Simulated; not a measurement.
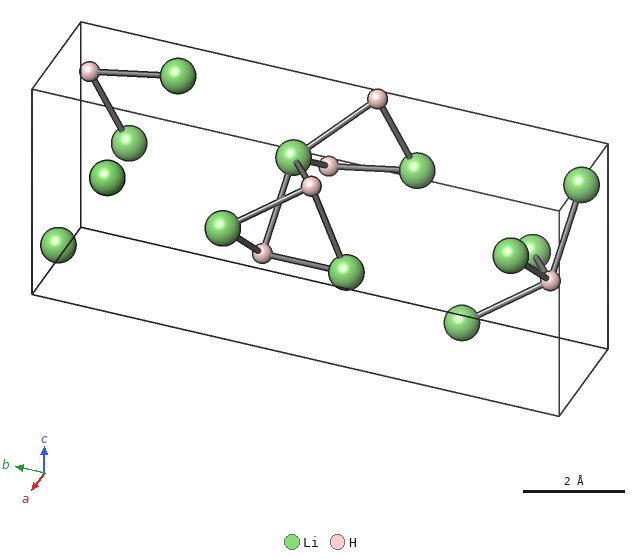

Normal modes of solid Li2H (a generated structure), at the zone centre. The picture is a ball-and-stick view of the conventional cell (2 times the calculation's cell), seen from a free direction. Lengths and directions refer to the drawn axes.

These are results of DFT PBE, scalar-relativistic, plane waves, PAW, not measurements. (plane-wave cutoff 420 eV; k-point mesh 16 × 16 × 8; occupations fermi dirac; smearing width 0.15 eV; no spin polarisation)

The frequencies depend somewhat on the k-mesh and the smearing.

### Give the spectrum at this point.

The calculation's cell holds 6 atoms, so there are 15 optical modes, in 15 levels. The optical modes span 3A₂ + 2B₁ + 5A₁ + 5B₂. No level is unstable.

```tsv
level	symmetry	frequency (cm⁻¹)	activity
1	A₂	134	Raman-active
2	A₂	144	Raman-active
3	B₁	155	infrared- and Raman-active
4	A₁	193	infrared- and Raman-active
5	B₂	276	infrared- and Raman-active
6	B₂	327	infrared- and Raman-active
7	A₁	332	infrared- and Raman-active
8	A₁	373	infrared- and Raman-active
9	B₂	475	infrared- and Raman-active
10	A₁	659	infrared- and Raman-active
11	A₂	691	Raman-active
12	B₂	715	infrared- and Raman-active
13	B₁	734	infrared- and Raman-active
14	A₁	792	infrared- and Raman-active
15	B₂	859	infrared- and Raman-active
```

In this calculation the crystal has no gap, so free carriers would screen its infrared response.

The modes drawn as arrows, 6 of the levels:

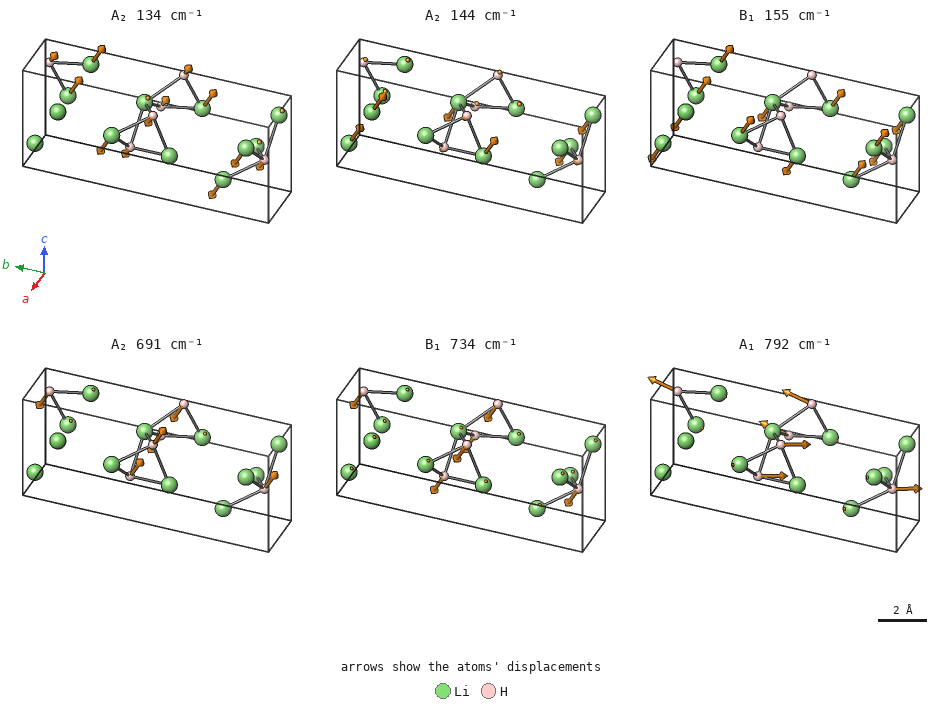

Cost: the PBE phonon run behind this took 6.6 min of wall time on one thread of Intel Xeon 6975P-C (Granite Rapids), with a peak memory of 1.5 GiB. Launch command: `dft run input.yaml --threads 1 --pin off --max-ram 2048MiB --backend cpu --events-out ev --progress --plain --runs-dir out`. The host was shared, so the time is rough. The program was a development build.
